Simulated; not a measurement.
# Single-point calculation, with input and output: AlRu

The run: single-point calculation of AlRu (slab, 6 atoms in the cell). Method and program: DFT, LDA, all-electron LAPW, scalar-relativistic, no spin polarisation.

Figures and captions count atoms from 1; the log counts them from 0 in places.

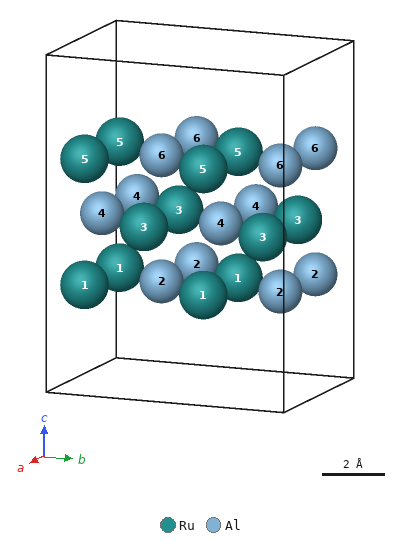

*The structure (spheres-only view of the 2 × 2 repeat of the cell, with the vacuum cut short, seen slightly off an axis; atoms are numbered from 1 in the order of the input).*

Input file:
```yaml
crystal:
  lattice:
    - [2.9535694198, 0.0, 0.0]
    - [0.0, 4.1769779308, 0.0]
    - [0.0, 0.0, 20.177]
  atoms:
    - { symbol: Ru, position: [0.75, 0.25, 0.3964916011] }
    - { symbol: Al, position: [0.25, 0.75, 0.3964916011] }
    - { symbol: Ru, position: [0.75, 0.75, 0.5] }
    - { symbol: Al, position: [0.25, 0.25, 0.5] }
    - { symbol: Ru, position: [0.75, 0.25, 0.6035083989] }
    - { symbol: Al, position: [0.25, 0.75, 0.6035083989] }
kpoints:
  mp_grid: { grid: [12, 9, 1] }
scf:
  occupations: { method: fermi_dirac, width: 0.05 }
hamiltonian:
  xc: lda
  pseudopotentials: { kind: all_electron, lapw: { basis_error: 0.001 } }
output:
  forces: true
  stress: true
  eigenvalues: true
  populations: true
  dos: { projected: true, de: 0.2, e_range: [-14, 8] }
efield:
  axis: 3
  amplitude: 0
  dipole_correction: true
```

Machine: 2 threads of Intel Xeon (Granite Rapids), 32 GiB of memory available, shared host.

Run as:
```bash
dft run input.yaml --threads 2 --pin off --max-ram 4096MiB --backend cpu --events-out ev --progress --plain --runs-dir out
```

What the program printed:
```
Ru: projections on atomic orbitals take those of the free atom 1s2 2s2 2p6 3s2 3p6 3d10 4s2 4p6 4d7 5s1, of charge +0.00 (hamiltonian.pseudopotentials.projection_atoms)
Al: projections on atomic orbitals take those of the free atom 1s2 2s2 2p6 3s2 3p1, of charge +0.00 (hamiltonian.pseudopotentials.projection_atoms)
LAPW: plane waves up to 8.076 Å⁻¹, error target 1.0e-3 eV per atom; small_component_spin mean_spin; Al in spheres of 1.157 Å, 11 of its electrons in bands, Dirac shells []; Ru in spheres of 1.401 Å, 26 of its electrons in bands, Dirac shells [] (how accurate: hamiltonian.pseudopotentials.lapw.basis_error, Limitations)
Engine: dft, x86_64-unknown-linux-gnu
Pseudopotentials: kind: all_electron
Pseudopotential: Ru, LAPW, valence charge 26, lapw/all_electron/scalar/gaussian/Ru, Koelling and Harmon's equation, gaussian nucleus
Pseudopotential: Al, LAPW, valence charge 11, lapw/all_electron/scalar/gaussian/Al, Koelling and Harmon's equation, gaussian nucleus
Functional definition: SPW92
  exchange = slater_x
  correlation = pw_c
Crystal: 6 atoms, lattice volume = 248.924 Å³
Basis set: ecut = 248.52220752866705 eV, 2243 PW (Γ), exchange–correlation at level 2
Bands: 67, of which v1, the nominal top of the filled ones, is band 56 counted from 1 (55 counted from 0)
Symmetry: 4 space group operations
k-points: 35 of 108
Non-local potential: Ru, projectors of the file, none
Non-local potential: Al, projectors of the file, none
Initial density: superposition of atomic densities (neutral atoms: chi_scale 0, normalization atom)
Initial wavefunctions: plane waves of lowest kinetic energy (no species holds an atomic orbital)
Functional: x = slater, c = lda
iter 1 solved again at ethr=1.19e-2 eV; its pass at ethr=1.00e-1 eV (dr2=1.32e1 eV) is discarded
SCF iter   1: F=—  HF=-389276.930389 eV  |F-HF|=—  |Δ(HF+E_count)|=         —  Δρ=2.89e-2  dr2=1.33e1  ethr=1.19e-2  p=0.000 e·Å  D=5.26e-14 V/Å  ΔV_dip=-0.00 eV  dr2_dipole=1.30e-11  V_vac-E_F(+/−)=7.53/7.53 eV  ⟨swp⟩=2.3  Hψ=15157  notcnv=0
efield: sawtooth ramp at fractional position 0.9500 (placed from the atoms, in the widest stretch of the axis that holds none; the zero of the levels goes with the place), width 0.1000; the density the first Hamiltonian is built on has a dipole p = 0.000 e·Å; the dipole correction subtracts the counter field D = 2.29e-13 V/Å, which shifts the + side's vacuum level by -0.00 eV against the − side's; the planar-averaged density in the ramp window peaks in size at 3.8e-6 e/Å³
preconditioner: auto → LDOS  [metal: Δε(μ)=0.027 eV  Ē_g=7.406 eV  σ=0.050 eV  W_gap=0.13  n_scr=50 (ndim 8)  ℏωp=13.5 eV  f_vac=0.604  D(μ)=4.14/eV (n_scr^D=20)  β→1.0]
SCF iter   2: F=—  HF=-389278.031475 eV  |F-HF|=—  |Δ(HF+E_count)|=    1.10e0  Δρ=3.43e-2  dr2=1.35e1  ethr=1.19e-2  p=0.000 e·Å  D=1.84e-6 V/Å  ΔV_dip=-0.00 eV  dr2_dipole=1.26e-10  V_vac-E_F(+/−)=4.53/4.53 eV  ⟨swp⟩=3.1  Hψ=7521  notcnv=0
iter 3 solved again at ethr=1.72e-4 eV; its pass at ethr=1.19e-2 eV (dr2=1.91e-1 eV) is discarded
SCF iter   3: F=—  HF=-389273.639316 eV  |F-HF|=—  |Δ(HF+E_count)|=    4.39e0  Δρ=6.92e-3  dr2=1.89e-1  ethr=1.72e-4  p=0.000 e·Å  D=6.10e-7 V/Å  ΔV_dip=-0.00 eV  dr2_dipole=6.92e-12  V_vac-E_F(+/−)=5.48/5.48 eV  ⟨swp⟩=2.5  Hψ=11921  notcnv=0
SCF iter   4: F=—  HF=-389273.543136 eV  |F-HF|=—  |Δ(HF+E_count)|=         —  Δρ=1.41e-3  dr2=6.88e-3  ethr=1.70e-4  p=0.000 e·Å  D=4.90e-8 V/Å  ΔV_dip=-0.00 eV  dr2_dipole=1.13e-11  V_vac-E_F(+/−)=5.03/5.03 eV  ⟨swp⟩=3.0  Hψ=7259  notcnv=0
the basis was enlarged: its passes take 12.6 MiB over the memory plan, 2 of 2 planned eigensolver slots
SCF iter   5: F=—  HF=-389273.540721 eV  |F-HF|=—  |Δ(HF+E_count)|=   2.42e-3  Δρ=4.60e-4  dr2=1.72e-3  ethr=6.20e-6  p=-0.000 e·Å  D=-1.42e-7 V/Å  ΔV_dip=0.00 eV  dr2_dipole=1.65e-14  V_vac-E_F(+/−)=5.03/5.03 eV  ⟨swp⟩=3.0  Hψ=7163  notcnv=0
SCF iter   6: F=—  HF=-389273.540263 eV  |F-HF|=—  |Δ(HF+E_count)|=   4.58e-4  Δρ=1.70e-4  dr2=3.14e-4  ethr=1.55e-6  p=-0.000 e·Å  D=-7.21e-8 V/Å  ΔV_dip=0.00 eV  dr2_dipole=1.15e-13  V_vac-E_F(+/−)=5.01/5.01 eV  ⟨swp⟩=2.0  Hψ=6756  notcnv=0
SCF iter   7: F=—  HF=-389273.540236 eV  |F-HF|=—  |Δ(HF+E_count)|=   2.70e-5  Δρ=6.20e-5  dr2=5.38e-5  ethr=2.83e-7  p=-0.000 e·Å  D=-3.10e-8 V/Å  ΔV_dip=0.00 eV  dr2_dipole=2.62e-14  V_vac-E_F(+/−)=5.00/5.00 eV  ⟨swp⟩=2.0  Hψ=6713  notcnv=0
SCF iter   8: F=—  HF=-389273.540235 eV  |F-HF|=—  |Δ(HF+E_count)|=   1.09e-6  Δρ=1.70e-5  dr2=2.61e-6  ethr=4.85e-8  p=-0.000 e·Å  D=-1.97e-8 V/Å  ΔV_dip=0.00 eV  dr2_dipole=1.02e-14  V_vac-E_F(+/−)=5.00/5.00 eV  ⟨swp⟩=2.0  Hψ=6711  notcnv=0
SCF iter   9: F=-389273.540235 eV  HF=-389273.540235 eV  |F-HF|=1.83e-8  |Δ(HF+E_count)|=   2.87e-7  Δρ=3.19e-6  dr2=4.01e-8  ethr=2.35e-9  p=-0.000 e·Å  D=-2.38e-9 V/Å  ΔV_dip=0.00 eV  dr2_dipole=1.42e-17  V_vac-E_F(+/−)=5.00/5.00 eV  ⟨swp⟩=2.1  Hψ=6709  notcnv=0
SCF 1 converged in 9 iterations: F = -389273.540235 eV  dr2 = 4.01e-8
```

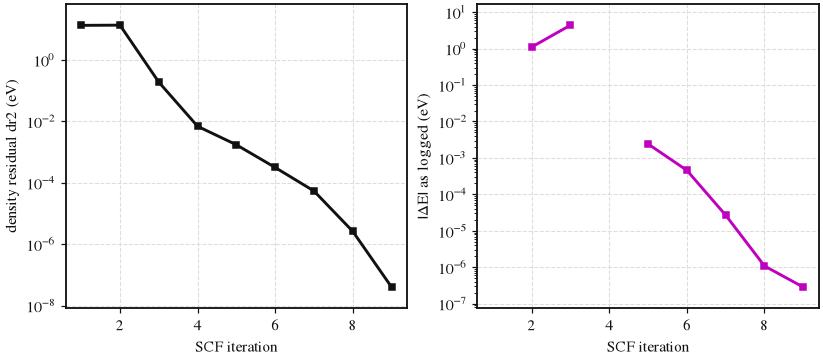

*Convergence of the self-consistent field: density residual dr2 and size of the energy change against the SCF iteration.*

The residual falls almost steadily, with no more than small rises.

```
SCF converged after 9 iterations
Free energy (F): -389273.540235 eV
Harris-Foulkes:  -389273.540235 eV  (|F-HF|=1.83e-8)
Internal energy: -389273.497055 eV  (E = F + TS)
E sigma→0 (E₀):  -389273.518645 eV
Entropy (-TS):   -0.043180 eV (-7.197 meV/atom)
Fermi energy:    2.566622 eV
Dipole field:    D = -0.000000 V/Å  (p = -0.000000 e·Å, saw-weighted, corrected)
Work function:   Φ+ = 4.9992 eV   Φ− = 4.9992 eV
Levels:          The Fermi level and band energies are counted from a zero that moves with the ramp; work functions are not
--- Per-component energies (eV) ---
  E_band       = -10796.656375
  E_kinetic    = 403906.591087
  E_xc         = -12006.398764
  E_efield     = 0.000000  (sawtooth field / dipole correction)
  E_electrostatic = -781173.689378  (all electrons and nuclei)
  E_smearing   = -0.043180  (= −TS)
  E_closure    = 0.000000  (closes the sum)
  E_atoms      = -389228.968930  (free atoms, spherical and without spin; not in F)
  Σ components = -389273.540235   (vs F -389273.540235, Δ=0.00e0)
  Basis errors (estimates in eV, not in F): energy 3.8e-4 per atom: plane waves 3.3e-4 (1.9e-4 summed), levels above the bands 1.5e-60, relativity 3.7e-9, radial functions 4.8e-5, core shells 2.6e-7; eigenvalues (radial functions only) 1.4e-6; not estimated: angular momenta, meshes, grids; target (lapw.basis_error) 1.0e-3; muffin-tin radii Al 1.157 Å, Ru 1.401 Å
--- Forces (eV/Å), atoms counted from 1 ---
  atom   1  Ru     0.00000000     0.00000000     0.35493636
  atom   2  Al     0.00000000     0.00000000     0.02645758
  atom   3  Ru     0.00000000     0.00000000    -0.00000137
  atom   4  Al     0.00000000     0.00000000    -0.00000071
  atom   5  Ru     0.00000000     0.00000000    -0.35493505
  atom   6  Al     0.00000000     0.00000000    -0.02645650
  max |Σ_I F_I| component: 3.08e-7 eV/Å
--- Stress (GPa, compression-positive) ---
       -3.424743       0.000000       0.000000
        0.000000      -3.811692       0.000000
        0.000000       0.000000      -1.023781
  P = ⅓ Tr σ = -2.7534 GPa (-27.534 kbar)
--- Band table (eV; the first three rows and the last of 35) ---
  k-point 0: bands = ["-266.2112", "-266.2089", "-266.1710", "-266.1539", "-266.1403", "-266.1247", "-266.1247", "-266.0940", "-266.0940", "-266.0637", "-266.0637", "-266.0623", "-266.0623", "-266.0223", "-266.0223", "-98.8310", "-98.8310", "-98.6400", "-69.1712", "-69.0168", "-69.0156", "-61.0678", "-61.0674", "-61.0202", "-61.0202", "-61.0062", "-61.0061", "-60.8514", "-60.8413", "-60.8265", "-39.3434", "-39.3100", "-39.1793", "-39.1283", "-39.0943", "-39.0815", "-39.0597", "-39.0427", "-39.0410", "-6.5769", "-4.6641", "-3.4774", "-1.1757", "-0.8831", "-0.6226", "-0.5826", "0.1803", "1.0887", "1.3586", "1.5191", "1.5252", "1.9128", "2.1642", "2.2791", "2.3343", "2.5051", "2.5734", "2.7608", "2.9679", "5.6842", "7.0226", "7.3258", "7.6348", "8.0617", "8.3562", "8.5212", "9.4463"]
  k-point 1: bands = ["-266.2112", "-266.2089", "-266.1710", "-266.1539", "-266.1403", "-266.1247", "-266.1247", "-266.0940", "-266.0940", "-266.0637", "-266.0637", "-266.0623", "-266.0623", "-266.0223", "-266.0223", "-98.8310", "-98.8310", "-98.6400", "-69.1711", "-69.0169", "-69.0157", "-61.0678", "-61.0674", "-61.0202", "-61.0202", "-61.0061", "-61.0060", "-60.8513", "-60.8413", "-60.8265", "-39.3461", "-39.3108", "-39.1792", "-39.1250", "-39.1029", "-39.0728", "-39.0617", "-39.0427", "-39.0412", "-6.4578", "-4.5490", "-3.3884", "-1.2860", "-0.9906", "-0.7286", "-0.5167", "0.1972", "1.0276", "1.3830", "1.4741", "1.4791", "1.6981", "2.1954", "2.2252", "2.2636", "2.6385", "2.7335", "2.7713", "2.8378", "5.3149", "6.9216", "7.1873", "7.4279", "8.2098", "8.7518", "8.9283", "9.5586"]
  k-point 2: bands = ["-266.2112", "-266.2089", "-266.1710", "-266.1539", "-266.1403", "-266.1247", "-266.1247", "-266.0940", "-266.0940", "-266.0637", "-266.0637", "-266.0623", "-266.0623", "-266.0223", "-266.0223", "-98.8310", "-98.8310", "-98.6400", "-69.1708", "-69.0169", "-69.0161", "-61.0678", "-61.0674", "-61.0202", "-61.0202", "-61.0059", "-61.0058", "-60.8511", "-60.8413", "-60.8265", "-39.3529", "-39.3129", "-39.1788", "-39.1165", "-39.1135", "-39.0672", "-39.0618", "-39.0428", "-39.0417", "-6.1078", "-4.2126", "-3.1974", "-1.6852", "-1.2511", "-0.7552", "-0.4063", "0.1398", "0.7774", "1.3301", "1.3738", "1.3754", "1.4825", "1.9753", "2.1151", "2.2727", "2.7664", "2.7744", "2.7859", "2.9471", "4.9726", "6.0981", "7.3962", "7.7263", "8.2990", "8.4815", "9.8175", "9.9477"]
  k-point 34: bands = ["-266.2112", "-266.2089", "-266.1710", "-266.1539", "-266.1403", "-266.1247", "-266.1247", "-266.0940", "-266.0940", "-266.0637", "-266.0637", "-266.0623", "-266.0623", "-266.0223", "-266.0223", "-98.8304", "-98.8304", "-98.6393", "-69.1513", "-68.9985", "-68.9984", "-61.0671", "-61.0669", "-61.0287", "-61.0285", "-61.0054", "-61.0054", "-60.8506", "-60.8499", "-60.8260", "-39.4121", "-39.3354", "-39.2894", "-39.2685", "-39.2677", "-39.1026", "-39.0721", "-39.0591", "-39.0263", "-3.4067", "-3.0737", "-2.5121", "-1.0755", "-0.5659", "-0.3871", "-0.1321", "0.5378", "0.6023", "1.0260", "1.0727", "1.4524", "1.6616", "1.9628", "2.2786", "2.4712", "2.5873", "3.4493", "3.6701", "4.4997", "4.6488", "6.3606", "6.4252", "7.5369", "7.8559", "8.8916", "9.2222", "10.1038"]
--- Löwdin populations: 6 sites ---
  site symbol       q [e]
     0     Ru     43.9658
     1     Al     12.9260
     2     Ru     43.9649
     3     Al     12.9317
     4     Ru     43.9658
     5     Al     12.9260
  spilling = 0.001870 (of n_electrons = 171.000000)
```

File populations.tsv:
```
# site	symbol	l	j	q
# orbitals = lowdin
# n_electrons = 171.000000
# spilling = 0.001870
# projection_atom_Ru: 1s2 2s2 2p6 3s2 3p6 3d10 4s2 4p6 4d7 5s1
# projection_atom_Al: 1s2 2s2 2p6 3s2 3p1
0	Ru	0_1S	-	1.999992
0	Ru	0_2S	-	1.999714
0	Ru	0_3S	-	1.995213
0	Ru	0_4S	-	1.929583
0	Ru	0_5S	-	0.488962
0	Ru	1_2P	-	5.999997
0	Ru	1_3P	-	5.999829
0	Ru	1_4P	-	5.978119
0	Ru	2_3D	-	9.999968
0	Ru	2_4D	-	7.574432
1	Al	0_1S	-	1.999788
1	Al	0_2S	-	1.984537
1	Al	0_3S	-	1.001037
1	Al	1_2P	-	5.995903
1	Al	1_3P	-	1.944770
2	Ru	0_1S	-	1.999991
2	Ru	0_2S	-	1.999650
2	Ru	0_3S	-	1.994121
2	Ru	0_4S	-	1.914101
2	Ru	0_5S	-	0.477525
2	Ru	1_2P	-	5.999997
2	Ru	1_3P	-	5.999828
2	Ru	1_4P	-	5.979089
2	Ru	2_3D	-	9.999963
2	Ru	2_4D	-	7.600639
3	Al	0_1S	-	1.999751
3	Al	0_2S	-	1.981585
3	Al	0_3S	-	0.824387
3	Al	1_2P	-	5.994519
3	Al	1_3P	-	2.131436
4	Ru	0_1S	-	1.999992
4	Ru	0_2S	-	1.999714
4	Ru	0_3S	-	1.995213
4	Ru	0_4S	-	1.929583
4	Ru	0_5S	-	0.488962
4	Ru	1_2P	-	5.999997
4	Ru	1_3P	-	5.999829
4	Ru	1_4P	-	5.978119
4	Ru	2_3D	-	9.999968
4	Ru	2_4D	-	7.574432
5	Al	0_1S	-	1.999788
5	Al	0_2S	-	1.984537
5	Al	0_3S	-	1.001037
5	Al	1_2P	-	5.995903
5	Al	1_3P	-	1.944770
```

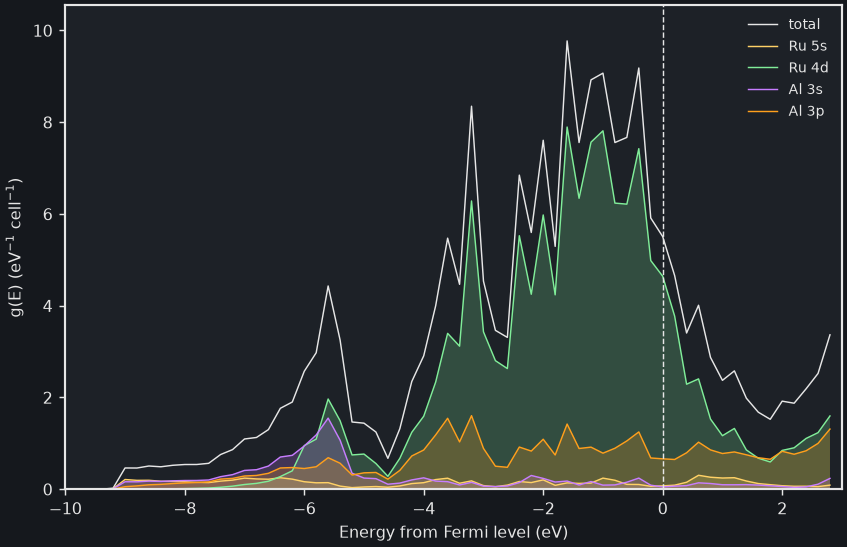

*Density of states (projected on atomic shells), with energies from the Fermi level.*

There are states at the Fermi level: a metal at this level of theory.

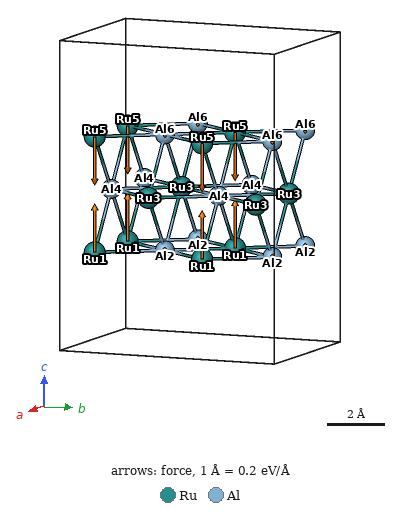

*Forces on the atoms as orange arrows (ball-and-stick view of the 2 × 2 repeat of the cell, with the vacuum cut short, seen slightly off an axis; atoms are numbered from 1 in the order of the input).*

The largest act on Ru1, Ru5 (0.35 eV/Å). The geometry is not a stationary point of this energy.

Summary:

```json
{"quantity": "outcome", "value": "converged"}
{"quantity": "electrons in bands", "value": "111"}
{"quantity": "free energy", "value": "−389273.5402 eV"}
{"quantity": "Fermi energy", "value": "2.567 eV"}
{"quantity": "electronic character", "value": "metal"}
{"quantity": "largest force (length of the vector)", "value": "0.355 eV/Å"}
{"quantity": "wall time", "value": "62 s (CPU time 2 min)"}
{"quantity": "peak memory", "value": "1.1 GiB"}
```
